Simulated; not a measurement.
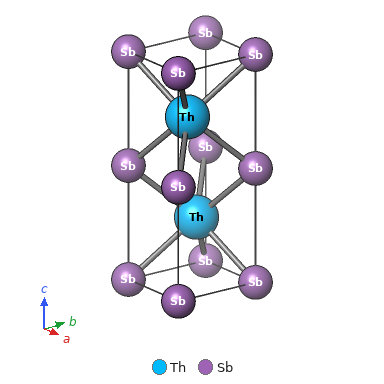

System: ThSb, space group P6_3/mmc (No. 194) (cell built by us, not taken from a database). The picture shows the conventional cell.

Starting cell:
```
Th Sb
1.0
     4.29159    0.00000    0.00000
    -2.14579    3.71662    0.00000
     0.00000    0.00000    7.77270
Th Sb
2 2
Direct
  0.33333 0.66667 0.25000
  0.66667 0.33333 0.75000
  0.00000 0.00000 0.00000
  0.00000 0.00000 0.50000
```

Computed with an electronic-structure code: plane-wave density functional theory, PAW datasets, Gaussian smearing 0.05 eV: equation of state, the given cell scaled in volume with shape and atoms relaxed at each volume (as far as symmetry leaves them free); third-order Birch-Murnaghan fit. Level: PBEsol, no spin polarisation.

- PAW set: soft_2
- wave cutoff: 420 eV
- k mesh: 8×8×4
- symmetry use: detected

V(given) is 30.99 Å³/atom.

Describe the result: the energy above the given cell and pressure against V/V(given). The V/V(given) takes the values 0.96, 0.98, 1.00, 1.02, 1.04.

A third-order Birch–Murnaghan fit gives V0 = 30.96 Å³/atom, B0 = 83.2 GPa and B′ = 3.8. The energy above the given cell is 13.04 meV/atom at V/V(given) 0.96 and 12.71 meV/atom at 1.04; the lowest computed point is at V/V(given) 1.00 (0.00 meV/atom), and no other minimum shows among the points. The pressure falls from 3.585 GPa at V/V(given) 0.96 to −3.093 GPa at 1.04, and changes sign near 1.00. The solid is metallic at every point.

```tsv
V/V(given)	energy above the given cell (meV/atom)	pressure (GPa)
0.96	13.04	3.585
0.98	2.99	1.661
1.00	0.00	-0.088
1.02	3.44	-1.662
1.04	12.71	-3.093
```

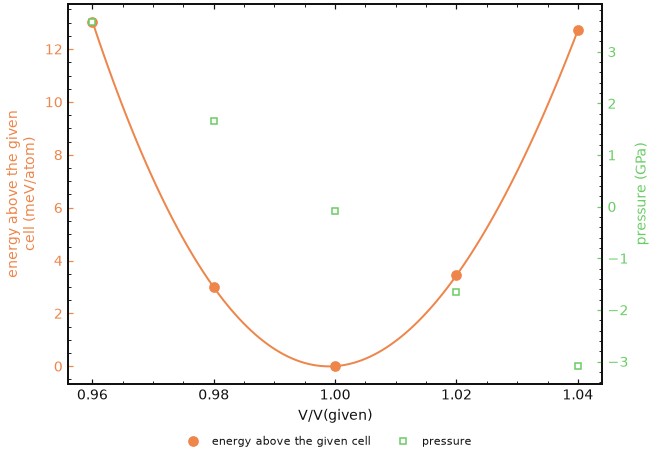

Wall-clock times with 4 atoms in the input, where recorded: PBEsol fixed-volume relaxation (4 runs), 3.7 to 4.7 s each; PBEsol single point, 4.8 s. They ran on 4 threads (processor not recorded). This isn't a like-for-like benchmark. The program was a development build.
